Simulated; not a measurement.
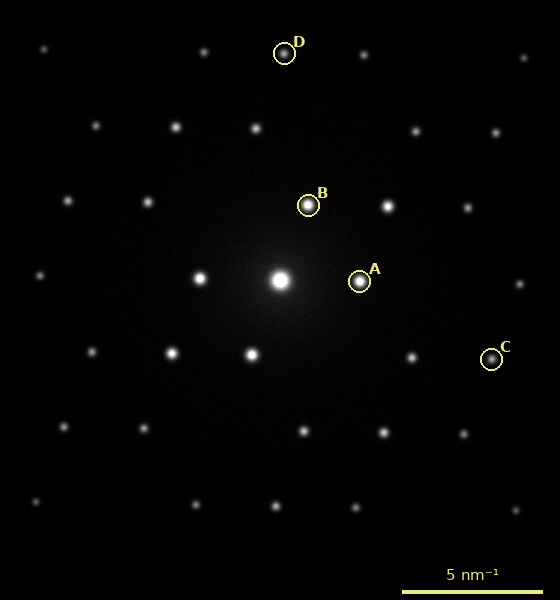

Computed electron diffraction pattern, 200 kV, single scattering only, B = 1 Å². The zone axis points towards the electron source and the pattern is seen from the source side.

Crystal: Al, space group Fd-3m (No. 227), a = 6.027 Å. Structure: the end point of a relaxation with DFT, r2SCAN, plane waves (500 eV) with PAW, scalar-relativistic; the starting structure was generated, so it need not be a known form of this composition.

Spot A is indexed -1 1 -1 and spot B -1 1 1.

Index the other marked spots.

Answer. C = 3A − B = -2 2 -4 (d = 1.230 Å). D = −A + 3B = -2 2 4 (d = 1.230 Å).

Find the zone axis.

Answer. The cross product of A and B is parallel to [110]; every spot obeys hu + kv + lw = 0.

The r2SCAN relaxation behind this (2 atoms in its input) took 22 s of wall time on one thread of Intel Xeon Platinum 8259CL (Skylake/Cascade Lake). The host was shared, so the time is rough. The program was a development build.
